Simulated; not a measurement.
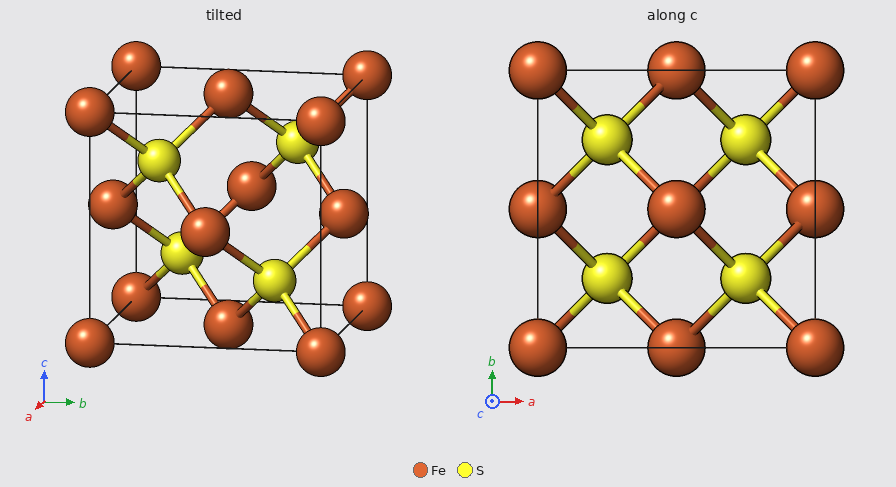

View slightly off an axis and along the c axis, drawn as a ball-and-stick model. Atoms at the boundary of the conventional unit cell (the box) are drawn once for each face, edge or corner they touch. Cell: a = 5.33 Å, b = 5.33 Å, c = 5.33 Å, α = 90.00°, β = 90.00°, γ = 90.00°.

The geometry is that of a generated cell, made by putting these elements into a known structure type (the compound may or may not exist in this form), without relaxation. It went into a calculation with the program.

Q: What is this?

A: The stoichiometry is FeS. Its lattice is face-centred cubic, its space group F-43m (No. 216). In terms of structure types, this is zinc blende (sphalerite type). The cell comprises 4 formula units: 4 Fe, 4 S. Around each Fe lie four S in a tetrahedral arrangement at about 2.3 Å. Each S has four Fe in a tetrahedral arrangement at about 2.3 Å. The bonds build a three-dimensional framework.

Computational set-up: unnamed code, DFT, PAW plane waves, LDA, spin-orbit, a cutoff energy of 420 eV, k-points about 0.34 Å⁻¹ apart, Fermi-Dirac smearing of 0.1 eV, spinor wavefunctions.

Q: Which atoms carry magnetic moments in this run, and how do they order?

A: The state reached is antiferromagnetic. Sizes: Fe 2.6 μB; net moment 0.0 μB in the run's cell of 4 atoms.

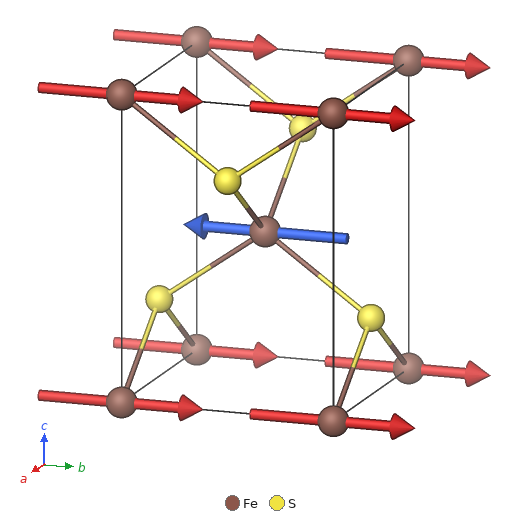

Site moments above 0.25 μB as arrows, small induced ones on non-metal atoms left out (red along the largest or up, blue against, purple across). The run's cell of 4 atoms is drawn in a reduced setting, so axes and origin can differ from the first picture.

Q: Is the electronic structure metallic or gapped?

A: A metal: bands cross the Fermi level.

Q: List the Bader charges.

A: Fe +0.81 e; S -0.81 e.

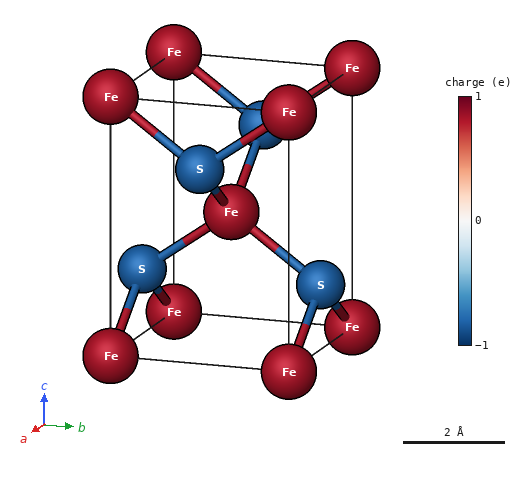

The atoms coloured by those charges. The run's cell of 4 atoms is drawn in a reduced setting, so axes and origin can differ from the first picture.

Q: Has the structure come to rest?

A: No. All forces vanish to within 0.01 eV/Å. The pressure is -13.1 GPa, so the cell would contract.

Run time: the run behind this (4 atoms in its input) took 92 s of wall time on 2 threads (processor not recorded). The program was a development build.
